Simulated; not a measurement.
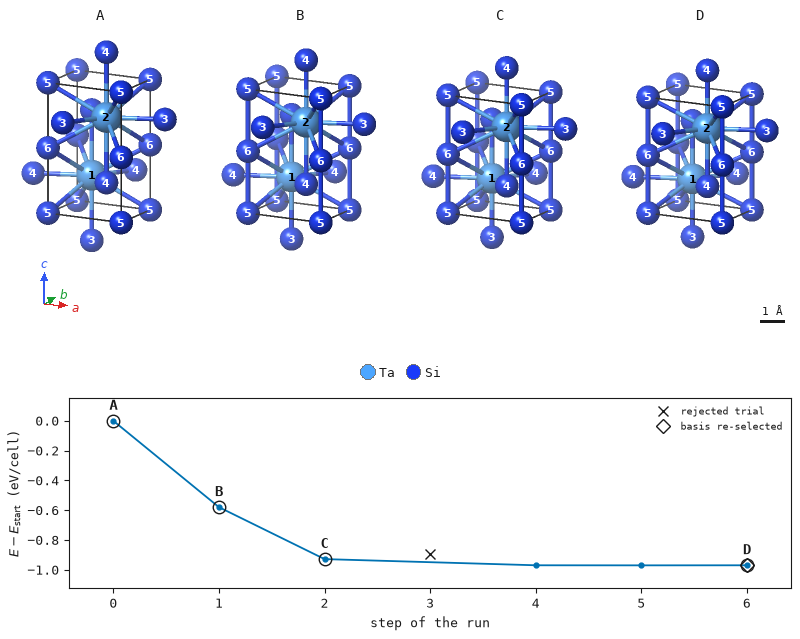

Frames of a relaxation of crystalline TaSi2 (a generated structure, set up in P6_3/mmc) (coarse preliminary run), marked on the history of the run. The picture is a ball-and-stick view of the cell of the calculation, seen slightly off an axis.

Computed with DFT PBE, scalar-relativistic, plane waves, PAW. (plane-wave cutoff 420 eV; k-point mesh 6 × 6 × 4; occupations gaussian; smearing width 0.1 eV; no spin polarisation; cell and atoms relaxed; force threshold 0.04 eV/Å; at most 70 steps)

Describe the path.

Answer. No atom moves by more than 0.005 Å relative to the cell. The volume changes by −8.2 %, with a = b 4.528 → 4.604 Å (+1.7 %), c 5.651 → 5.019 Å (−11.2 %). Among the contacts that change: Ta1–Si3 2.826 → 2.509 Å, Si5–Si6 2.826 → 2.509 Å, Ta1–Si4 2.614 → 2.658 Å, Ta1–Si5 2.972 → 2.939 Å. Among the angles between lasting bonds that change: Ta1–Si6–Ta1 99.3° → 103.1°, Ta1–Si6–Ta2 80.7° → 76.9°. The space group stays P6_3/mmc (No. 194). The energy falls by 0.969 eV per cell of the calculation in 4 accepted moves (6 points after the start). All forces vanish by symmetry, so only the cell relaxes. Pressure: −9.33 GPa at the start and −0.02 GPa at the end. The line search rejected the trial step at point 3 of the run, counted from 0. At 1 point the geometry stayed and the basis and grid were re-selected for the new cell (energy shift of 0.4 meV per cell of the calculation at most each time). Energy changes below include the shifts from bases selected anew. From step 0 to 1: volume −5.8 %, energy −0.579 eV per cell of the calculation. From step 1 to 2: volume −3.0 %, energy −0.348 eV per cell of the calculation. From step 2 to 6: volume +0.6 %, energy −41.5 meV per cell of the calculation.

```csv
step,"E − E(0), meV/atom","pressure, GPa","volume, Å³/atom",note
0,0.00,-9.33,16.725,
1,-96.51,-3.78,15.746,
2,-154.59,0.19,15.267,
3,-149.40,1.98,15.292,rejected
4,-161.50,0.02,15.363,
5,-161.58,-0.01,15.355,
6,-161.51,-0.02,15.355,"same geometry, new basis"
```

A run of the PBE cell relaxation behind this (6 atoms in its input) took 27 s on one thread of Arm Neoverse V2, with a peak memory of 0.37 GiB. The command was `dft run input.yaml --threads 1 --pin off --max-ram 2560MiB --backend cpu --events-out ev --progress --plain --runs-dir out`. The host was shared, so the time is rough. The program was a development build.
